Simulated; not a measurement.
Band-structure calculation of CdTe

The run: band-structure calculation of CdTe (4 atoms in the cell). Method and program: DFT PBEsol, scalar-relativistic, plane waves, PAW, no spin polarisation.

The structure was made by a generator, so it may or may not be a known phase. Figures and captions count atoms from 1; the log counts them from 0 in places.

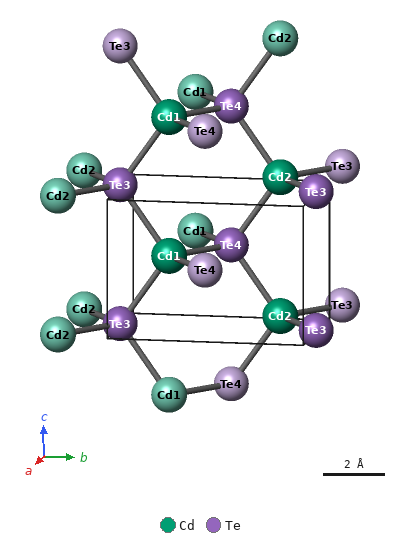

Fig. 1: The structure as given in the input (ball-and-stick view of the cell of the calculation, repeated 1 × 1 × 2, seen slightly off an axis; neighbours outside the cell are drawn fainter; atoms are numbered from 1 in the order of the input). Near neighbours in the crystal (not all of them lie inside the picture): Cd has 4 Te at 2.87 Å; Te has 4 Cd at 2.87 Å.

## The input
```yaml
crystal:
  lattice:
    - [4.65505113, -0.0540420018, 0.5019248557]
    - [-0.0915630346, 6.4321921779, 1.5416391686]
    - [-0.500395484, -1.0912811702, 4.5233814276]
  atoms:
    - { symbol: Cd, position: [0.8749589893, 0.2995741209, 0.5872097278] }
    - { symbol: Cd, position: [0.3750376681, 0.7995813247, 1.0873382966] }
    - { symbol: Te, position: [0.8750524833, 0.0495224723, 0.0871919367] }
    - { symbol: Te, position: [0.3749508593, 0.5495122419, 0.5873551188] }
basis:
  ecutwfc: 420
kpoints:
  mp_grid: { grid: [8, 6, 8] }
  band_path:
    path:
      - [[0.0, 0.0, 0.0], [0.5, -1.19e-06, 1.4e-07], [0.5, -3.25e-06, 0.50000014], [0.0, -2.07e-06, 0.5], [0.0, 0.0, 0.0], [0.0, -0.5, 0.0], [0.5, -0.50000119, 1.4e-07], [0.5, -0.50000325, 0.50000014], [0.0, -0.50000207, 0.5], [0.0, -0.5, 0.0]]
      - [[0.5, -1.19e-06, 1.4e-07], [0.5, -0.50000119, 1.4e-07]]
      - [[0.0, -2.07e-06, 0.5], [0.0, -0.50000207, 0.5]]
      - [[0.5, -3.25e-06, 0.50000014], [0.5, -0.50000325, 0.50000014]]
    npoints: 14
hamiltonian:
  xc: pbesol
scf:
  occupations: { method: gaussian, width: 0.02 }
  n_extra_bands: 10
output:
  forces: true
  stress: true
  eigenvalues: true
  populations: true
  dos: { projected: true, de: 0.02, nscf_kmesh: { grid: [12, 9, 12] } }
  bader: true
  write_density: true
  write_potential: true
  elf: true
  volumetric_format: npy
```

Run on 1 thread of Arm Neoverse V2, 24 GiB of memory available, shared host.

Run as:
```bash
dft run input.yaml --threads 1 --pin off --max-ram 2560MiB --backend cpu --events-out ev --progress --plain --runs-dir out
```

## The program's output
```
Warning: the atoms were moved onto the symmetric positions of the space group found under crystal.symmetry.tolerance 1.0e-5 (fractional; no operation is sought that the atoms, as they stand in a round, miss by more than twice it, and no atom is moved by as much as it), and the run uses the moved positions. Before a round's move an operation carried an atom to 6.95e-5 Å from where it should land, the largest such distance. Atom 2 (counting from 0) moved farthest, by 3.47e-5 Å; the longest move in fractions of the cell, of whichever atom, is 0.53 of the tolerance, in 1 round. To run the atoms as typed, lower crystal.symmetry.tolerance until the operations that they miss are no longer found, or set crystal.symmetry.detect: false (a key that needs symmetry detection or time reversal refuses this as the deck is read). The positions used, in the order of the run's atom list: position: [0.8749606606, 0.29957772280000006, 0.587209485575]; position: [0.3750393394, 0.7995777228, 1.087338054375]; position: [0.875050812, 0.049517357100000006, 0.08719217892500002]; position: [0.374949188, 0.5495173570999999, 0.587355361025]; The lattice was moved too: crystal.lattice misses the space group found at crystal.symmetry.tolerance 1.0e-5 in a digit that the deck types, which is why this is a warning: making the lattice exact moves one of its numbers by a whole unit of that number's last typed decimal, or more. The operation that it misses by the most changes a squared length by the fraction 6.75e-6. The run uses the lattice that is a stretch of the typed one, with no rotation, onto the one that keeps every operation to a double's rounding (on a very oblique basis the stretch itself rounds by more); the deck's lattice vector that moved farthest moved by 1.12e-5 Å. To run the lattice as typed, set crystal.symmetry.tolerance under 6.74e-6, the least fraction by which an operation that the lattice misses changes a squared length (the same key also sets how far an atom may lie from its image, so lowering it can lose operations that the atoms keep only within it), or set crystal.symmetry.detect: false, as for the atoms. crystal.lattice made exact, in Å and degrees: [[4.655051075461745, -0.054038170273202145, 0.5019257740326546], [-0.09155853396763461, 6.432189859231178, 1.5416491100656147], [-0.5003955786720359, -1.0912745191174655, 4.523383021718116]]. Pasted over the deck's crystal.lattice, beside positions in fractional coordinates, it runs the same cell (given as lengths and angles, that cell in the form's own orientation, a rigid turn of the misfit's size from the one run here, for which a checkpoint.post_process_only pass over this run's state can be refused: where this run relaxes nothing, give such a pass this deck's own crystal.lattice, as typed; behind a relaxation, as crystal.lattice, the state's own cell, identity.cell in its checkpoint.json), and a matrix so pasted ends this notice, except on a very skew basis of the lattice, where the rounding of the pasted numbers themselves can read as a misfit: the cell is then moved again, and that move is told again. The lattice as run is in this notice's lattice.as_run_ang field (Run.prep()["deck_notices"] in Python, the deck_notice line of an events file, deck_notices of dft run --dry-run=json, or deck_notices in record.json in the deck's checkpoint.write directory).
scf.n_extra_bands = 10 over 36 filled bands (N_el = 72.0): the run solves 46 bands
Engine: dft, aarch64-unknown-linux-gnu
Pseudopotentials: kind: paw
Pseudopotential: Cd, paw, valence charge 20, recommended cutoff 420 eV (normal), Cd.paw
Pseudopotential: Te, paw, valence charge 16, recommended cutoff 420 eV (normal), Te.paw
Functional definition: PBEsol
  exchange = pbesol_x
  correlation = pbesol_c
Crystal: 4 atoms, lattice volume = 144.956 Å³
Basis set: ecut = 420 eV, 2839 PW (Γ), exchange–correlation on 64×90×64 points (8 copies of the dense FFT grid, shifted against one another)
Bands: 46, of which v1, the nominal top of the filled ones, is band 36 counted from 1 (35 counted from 0)
Symmetry: 2 space group operations
Space group: P21 (ITA 4), of the structure as read, at distance tolerance 5.3e-5 Å
k-points: 136 of 384 (time reversal used)
Non-local potential: Cd, projectors of the file, l = 0: 3, l = 1: 2, l = 2: 2, l = 3: 1
Non-local potential: Te, projectors of the file, l = 0: 2, l = 1: 2, l = 2: 2, l = 3: 2
PAW form: soft (Blöchl's): semilocal exchange-correlation on the pseudo side does not see the compensation charge
PAW frozen core: Cd, regenerated for the run's functional, and the local potential with it (the file was generated under x = pbe(κ = 0.804, μ = 0.2195149727645171), c = pbe(β = 0.06672455060314922))
PAW frozen core: Te, regenerated for the run's functional, and the local potential with it (the file was generated under x = pbe(κ = 0.804, μ = 0.2195149727645171), c = pbe(β = 0.06672455060314922))
PAW one-centre angular grid: Cd, 590 points (default); XC on 64 Gauss nodes
PAW one-centre angular grid: Te, 590 points (default); XC on 64 Gauss nodes
Initial density: superposition of atomic densities (neutral atoms: chi_scale 0, normalization atom), corrected by the library's trained network
Initial wavefunctions: pseudopotential atomic-orbital guess
Functional: x = pbesol(κ = 0.804, μ = 0.12345679012345678), c = pbesol(β = 0.046)
SCF iter   1: F=—  HF=-30172.637062 eV  |F-HF|=—  |Δ(HF+E_count)|=         —  Δρ=3.71e-3  dr2=2.65e-2  ethr=1.77e-3  ⟨swp⟩=7.8  Hψ=26486  notcnv=0  defer=11
preconditioner: auto → Resta (q_TF=auto, 2.428 Å⁻¹)  ε∞=3.5  [insulator: Δε(μ)=0.443 eV  Ē_g=11.686 eV  σ=0.020 eV  W_gap=1.00  n_scr=36 (ndim 8)  ℏωp=18.5 eV  f_vac=0.207  D(μ)=0.00/eV (n_scr^D=0)  ε∞_Penn≈3.5]
SCF iter   2: F=—  HF=-30172.629778 eV  |F-HF|=—  |Δ(HF+E_count)|=   7.28e-3  Δρ=1.53e-3  dr2=6.31e-3  ethr=3.68e-5  ⟨swp⟩=2.6  Hψ=10850  notcnv=0  defer=470
SCF iter   3: F=—  HF=-30172.628929 eV  |F-HF|=—  |Δ(HF+E_count)|=   8.48e-4  Δρ=3.78e-4  dr2=3.59e-4  ethr=8.77e-6  ⟨swp⟩=2.0  Hψ=9124  notcnv=0  defer=470
SCF iter   4: F=—  HF=-30172.629121 eV  |F-HF|=—  |Δ(HF+E_count)|=   1.92e-4  Δρ=1.88e-4  dr2=8.64e-5  ethr=4.99e-7  ⟨swp⟩=2.5  Hψ=9942  notcnv=0  defer=470
SCF iter   5: F=—  HF=-30172.629204 eV  |F-HF|=—  |Δ(HF+E_count)|=   8.25e-5  Δρ=6.37e-5  dr2=1.12e-5  ethr=1.20e-7  ⟨swp⟩=2.0  Hψ=8234  notcnv=0  defer=470
SCF iter   6: F=—  HF=-30172.629225 eV  |F-HF|=—  |Δ(HF+E_count)|=   2.13e-5  Δρ=1.82e-5  dr2=5.07e-7  ethr=1.55e-8  ⟨swp⟩=2.0  Hψ=8234  notcnv=0  defer=470
SCF iter   7: F=-30172.629226 eV  HF=-30172.629226 eV  |F-HF|=2.10e-8  |Δ(HF+E_count)|=   1.22e-6  Δρ=3.90e-6  dr2=2.42e-8  ethr=1.39e-10  ⟨swp⟩=15.2  Hψ=46280  notcnv=0
SCF 1 converged in 7 iterations: F = -30172.629226 eV  dr2 = 2.42e-8
  greatest PAW one-centre occupation: 1.000 electrons in one spin orbital (limit 2), on the Cd atom at site 1 (counted from 0), in its partial waves of l = 0
```

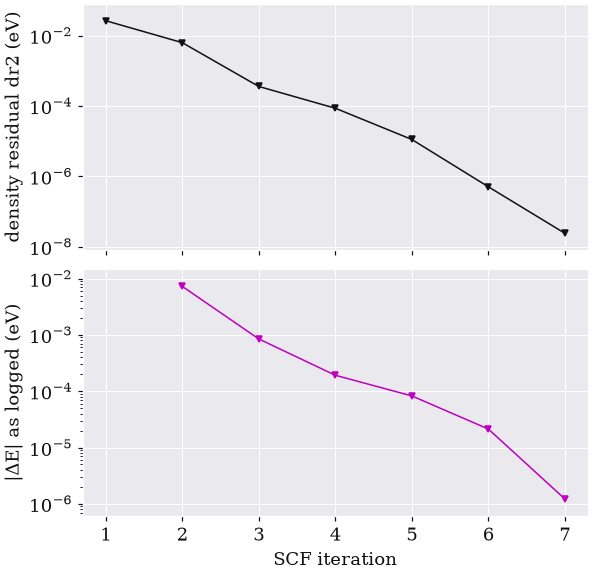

Fig. 2: Convergence of the self-consistent field: density residual dr2 and size of the energy change against the SCF iteration. The residual falls at every step.

```
NSCF: frozen V_eff on 172 k-points
NSCF: frozen V_eff on 370 k-points
SCF converged after 7 iterations
Free energy (F): -30172.629226 eV
Harris-Foulkes:  -30172.629226 eV  (|F-HF|=2.10e-8)
Internal energy: -30172.629226 eV  (E = F + TS)
E sigma→0 (E₀):  -30172.629226 eV
Fermi energy:    6.702657 eV
--- Per-component energies (eV) ---
  E_band       = -1637.601907
  E_kinetic    = 1369.172662
  E_local      = -11118.400478  (includes V_loc(G=0)·N_el)
  E_nonlocal   = -542.322882
  E_hartree    = 5571.756483
  E_xc         = -595.703821
  E_vxc        = -647.858775  (∫ρ·V_xc dr)
  E_paw        = -17198.175470  (= ΣΔE_a)
  E_vpaw       = -1841.715831  (= ΣTr[D̂ρ^β])
  E_aug_tail   = -0.000321  (compensation charges beyond the density's cutoff)
  E_ewald      = -7660.388949
  E_core_change = 1.433550  (= ΣΔE_core)
  E_smearing   = -0.000000  (= −TS)
  E_closure    = -0.000000  (closes the sum)
  Σ components = -30172.629226   (vs F -30172.629226, Δ=0.00e0)
--- Forces (eV/Å), atoms counted from 1 ---
  atom   1  Cd    -0.00019800     0.00062170    -0.00023737
  atom   2  Cd     0.00018272     0.00045168     0.00049463
  atom   3  Te    -0.00078269    -0.00077907     0.00083651
  atom   4  Te     0.00079797    -0.00029395    -0.00109369
  max |Σ_I F_I| component: 3.60e-7 eV/Å
--- Stress (GPa, compression-positive) ---
       -2.137893       0.000286      -0.002397
        0.000286      -2.117486      -0.000421
       -0.002397      -0.000421      -2.115979
  P = ⅓ Tr σ = -2.1238 GPa (-21.238 kbar)
--- Band table (eV; the first three rows and the last of 136) ---
  k-point 0: bands = ["-95.3824", "-95.3824", "-56.4749", "-56.4749", "-56.4747", "-56.4747", "-56.4747", "-56.4747", "-29.3939", "-29.3936", "-29.3935", "-29.3935", "-29.3932", "-29.3931", "-29.3874", "-29.3874", "-29.3873", "-29.3870", "-4.4122", "-3.9560", "-1.5859", "-1.5858", "-1.5857", "-1.4489", "-1.4486", "-1.4480", "-1.3648", "-1.3648", "-1.3389", "-0.9528", "2.4205", "4.7842", "4.7879", "6.4604", "6.4624", "6.4637", "6.9414", "9.0723", "9.0982", "11.0626", "11.0647", "11.0672", "13.6702", "14.8397", "15.2216", "15.2220"]
  k-point 1: bands = ["-95.3824", "-95.3824", "-56.4749", "-56.4749", "-56.4747", "-56.4747", "-56.4747", "-56.4747", "-29.3939", "-29.3936", "-29.3936", "-29.3935", "-29.3932", "-29.3931", "-29.3874", "-29.3873", "-29.3873", "-29.3870", "-4.3774", "-3.9570", "-1.5807", "-1.5767", "-1.5599", "-1.4688", "-1.4539", "-1.4275", "-1.3666", "-1.3640", "-1.3430", "-0.9350", "2.4501", "4.5247", "4.8599", "5.5409", "6.2777", "6.4211", "7.7447", "9.1431", "9.6515", "10.9101", "11.1415", "11.3268", "14.2209", "14.2244", "14.6668", "14.9446"]
  k-point 2: bands = ["-95.3824", "-95.3824", "-56.4749", "-56.4749", "-56.4747", "-56.4747", "-56.4747", "-56.4747", "-29.3937", "-29.3936", "-29.3935", "-29.3934", "-29.3932", "-29.3932", "-29.3874", "-29.3873", "-29.3873", "-29.3871", "-4.2855", "-3.9660", "-1.5660", "-1.5552", "-1.4888", "-1.4772", "-1.4693", "-1.4026", "-1.3705", "-1.3599", "-1.3530", "-0.9171", "2.5175", "4.1541", "4.4753", "5.0737", "5.7748", "6.2925", "8.5045", "9.3041", "10.8285", "10.8665", "11.3698", "11.8091", "13.5980", "13.7415", "13.9407", "14.3318"]
  k-point 135: bands = ["-95.3824", "-95.3824", "-56.4749", "-56.4749", "-56.4747", "-56.4747", "-56.4747", "-56.4747", "-29.3936", "-29.3936", "-29.3935", "-29.3935", "-29.3931", "-29.3931", "-29.3873", "-29.3873", "-29.3871", "-29.3871", "-3.9576", "-3.9576", "-1.4829", "-1.4829", "-1.4760", "-1.4760", "-1.3893", "-1.3893", "-1.3635", "-1.3635", "-0.8885", "-0.8885", "2.5356", "2.5356", "4.3573", "4.3573", "4.4929", "4.4929", "10.4650", "10.4650", "11.0730", "11.0730", "11.8733", "11.8733", "12.7107", "12.7107", "15.6590", "15.6590"]
--- Löwdin populations: 4 sites ---
  site symbol       q [e]
     0     Cd     18.8862
     1     Cd     18.8862
     2     Te     16.9000
     3     Te     16.9000
  spilling = 0.005939 (of n_electrons = 72.000000)
--- Bader charges: 4 sites ---
  site symbol  charge [e]  shift [e]
     0     Cd      0.4955     0.0004
     1     Cd      0.4956     0.0004
     2     Te     -0.4955     0.0004
     3     Te     -0.4956     0.0004
  estimated error of the sums over rays = 2.2e-4 e
```

## File populations.tsv
```
# site	symbol	l	j	q
# orbitals = lowdin
# n_electrons = 72.000000
# spilling = 0.005939
0	Cd	0_4S	-	1.996739
0	Cd	0_5S	-	0.905356
0	Cd	1_4P	-	5.999330
0	Cd	2_4D	-	9.984778
1	Cd	0_4S	-	1.996739
1	Cd	0_5S	-	0.905356
1	Cd	1_4P	-	5.999330
1	Cd	2_4D	-	9.984778
2	Te	0_5S	-	1.910542
2	Te	1_5P	-	4.990090
2	Te	2_4D	-	9.999377
3	Te	0_5S	-	1.910542
3	Te	1_5P	-	4.990090
3	Te	2_4D	-	9.999377
```

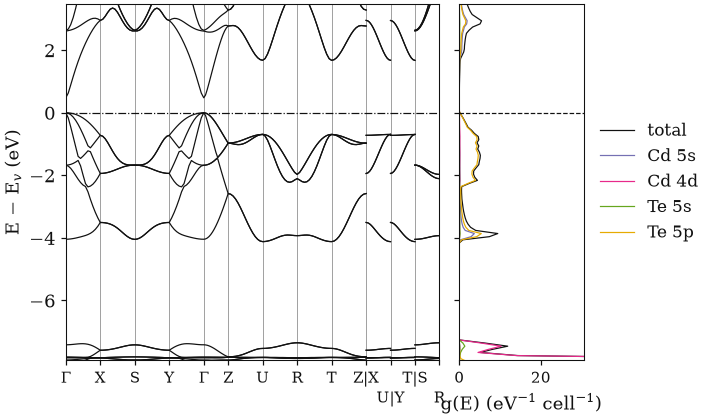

Fig. 3: Band structure along Γ–X–S–Y–Γ–Z–U–R–T–Z|X–U|Y–T|S–R and density of states (projected on Löwdin-orthogonalised atomic shells), with energies from the valence-band top. There is a gap of 0.48 eV on this path, direct, at Γ.

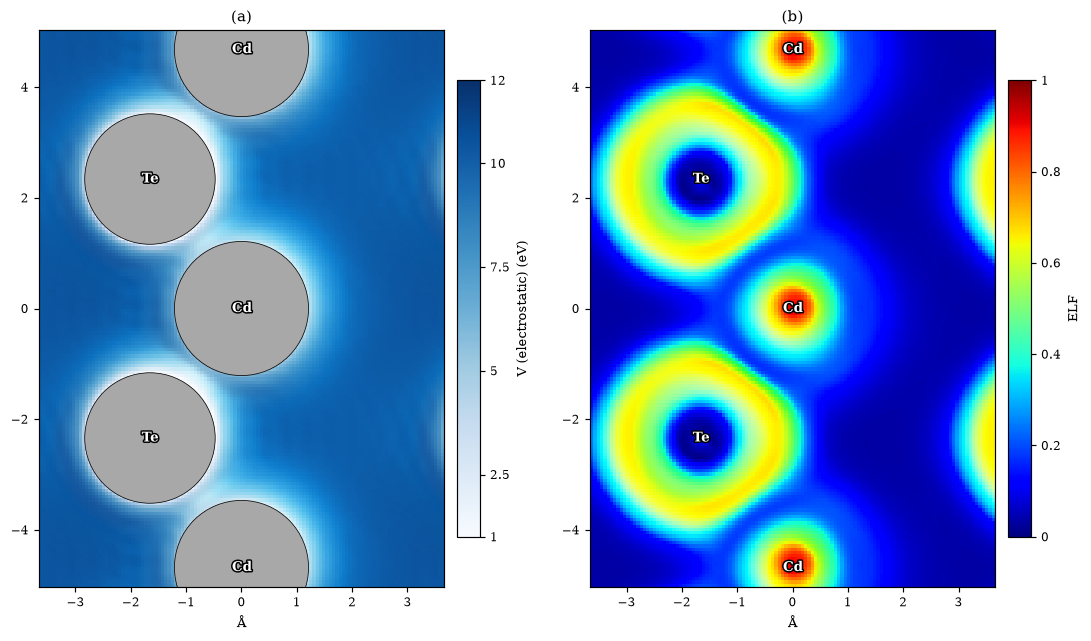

Fig. 4: (a) electrostatic potential (local pseudopotential plus Hartree) felt by an electron; (b) ELF on the (101) plane of the conventional cell. Grey discs, where drawn, cover atomic cores. The plane passes through Cd and Te nuclei. Cd–Te (2.87 Å): the ELF peaks at about 0.65 in the valence shell of Te, 1.2 Å from its nucleus, and drops to about 0.15 between the two atoms. The strong features right at Cd lie inside the PAW spheres (semicore, d or f shells) and say nothing about bonding. Outside the cores the potential energy rises away from the atoms and is highest about 2.8 Å from the nearest atoms; outside the discs it spans about 10 eV, and its zero is arbitrary. The plotted fields are those of the smooth pseudo-waves, so they aren't physical inside the PAW spheres.

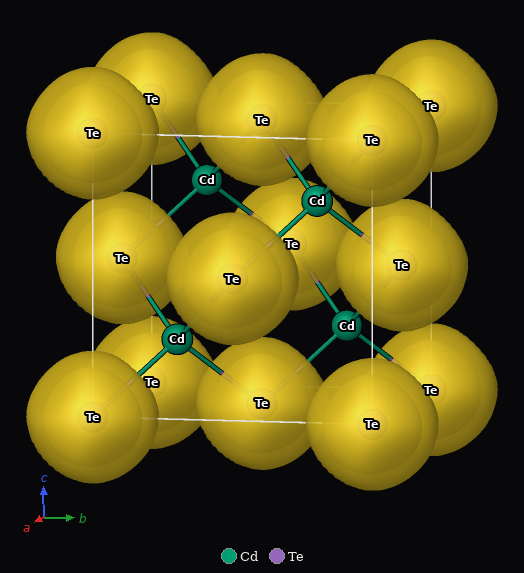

Fig. 5: Isosurface of the ELF at 0.6 (yellow), seen slightly off an axis. Only the valence region is drawn (cores and ρ < 0.01 e/Å³ removed). Sticks mark near contacts. The outline is the cell set on symmetry axes. Along the contacts the grid gives the following. Cd–Te (2.87 Å): the ELF peaks at about 0.65 in the valence shell of Te, 1.2 Å from its nucleus, and drops to about 0.15 between the two atoms.

## Results in brief

| quantity | value |
| --- | --- |
| outcome | converged |
| space group (tolerance 0.01 Å) | F-43m (216) |
| electrons treated | 72 |
| free energy | −30172.6292 eV |
| Fermi energy | 6.703 eV |
| gap on the k-point mesh | 0.48 eV |
| gap on the band path | 0.48 eV |
| pressure | −2.12 GPa |
| largest force (length of the vector) | 0.001 eV/Å |
| wall time | 5.2 min |
| peak memory | 1.5 GiB |

## Remarks

Warnings of the run: the structure was made exactly symmetric. Spin-orbit coupling is left out, which matters for Te.
